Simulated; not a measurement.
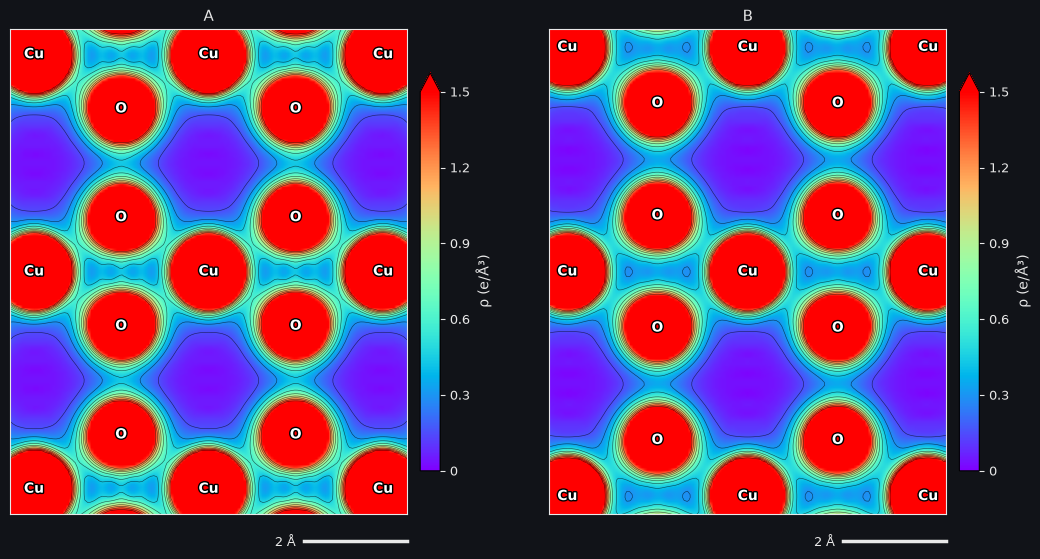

CuO. The valence pseudo-density of two cells that differ in size, on the (010) plane of each (indices in the axes of the calculation cell), at one length scale and on one colour scale; one has 12.0 and the other 13.2 Å³ an atom.

All numbers below come from Kohn-Sham DFT of a periodic cell, PBE, built-in PAW.

The density is the valence pseudo-density of a PAW calculation; it isn't the true density close to the nuclei.

The larger cell:

```xyz
4
Lattice="3.4892 0.0000 0.0000 0.0000 3.4892 0.0000 0.0000 0.0000 4.3440" Properties=species:S:1:pos:R:3 pbc="T T T"
Cu    0.0000    1.7446    0.0000
Cu    1.7446    0.0000    2.1720
O     0.0000    0.0000    1.0860
O     0.0000    0.0000    3.2580
```

The smaller cell: a = 3.376 Å, b = 3.376 Å, c = 4.203 Å, α = 90.00°, β = 90.00°, γ = 90.00°.

**Which panel shows the smaller cell, and what does the compression change?**

Panel A is the smaller cell, by 9 % in volume. From the larger cell to the smaller, the shortest Cu–O contact goes from 2.05 to 1.99 Å, and the density at its midpoint from 0.5 to 0.59 e/Å³; the pressure goes from −8 to 2.3 GPa.

Time and hardware: of two timed runs behind this (PBE single point; inputs of 4 atoms), the shorter needed 1.2 s of wall time and the longer 1.3 s, on 2 threads of AMD EPYC 9R45 (Zen 5). The hosts were shared, so the times are rough. The program was a development build.
